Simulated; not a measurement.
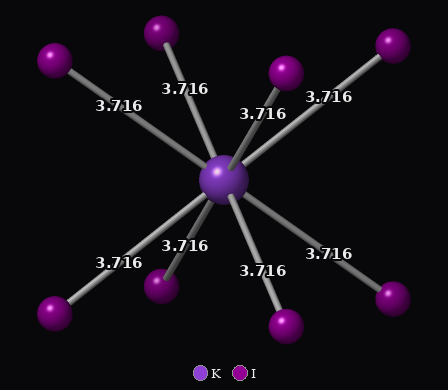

The surroundings of site K1 (at 0.000, 0.000, 0.000) in KI in space group Pm-3m, with bond lengths in Å.

Source of the atomic positions: the input geometry of an electronic-structure calculation (not necessarily at equilibrium); the starting structure was generated, so it need not be a known form of this composition.

```xyz
2
Lattice="4.2909 0.0000 0.0000 0.0000 4.2909 0.0000 0.0000 0.0000 4.2909" Properties=species:S:1:pos:R:3 pbc="T T T"
K     0.0000    0.0000    0.0000
I     2.1455    2.1455    2.1455
```

Bond valence s = exp((R0 − d)/b), R0 fitted to published crystal structures with b = 0.37 Å; R0 in Å: K+–I 2.916.

Q: Calculate the bond-valence sum of K1 from the bonds drawn.

A: 8 × 0.115 = 0.92 v.u., against a formal valence of 1: a close match.

Q: And over the whole structure?

A:
```csv
site,"x, y, z",formal valence,bond-valence sum,difference
K1,"0.000, 0.000, 0.000",+1,0.92,-0.08
I1,"0.500, 0.500, 0.500",−1,0.92,-0.08
```

These sums include all anions within 5 Å. The global instability index (root mean square of the differences over all atoms) is 0.08 v.u.: little strain. The cell was not relaxed for this table, and a volume that is off by a few per cent shifts all sums together.

The HSE06 single point behind this (2 atoms in its input) needed 6.9 s on 4 threads (processor not recorded). Launch command: `dft run input.yaml --threads 4 --pin off --max-ram 3686MiB --backend cpu --events-out ev --progress --plain --runs-dir out`. The program was a development build.
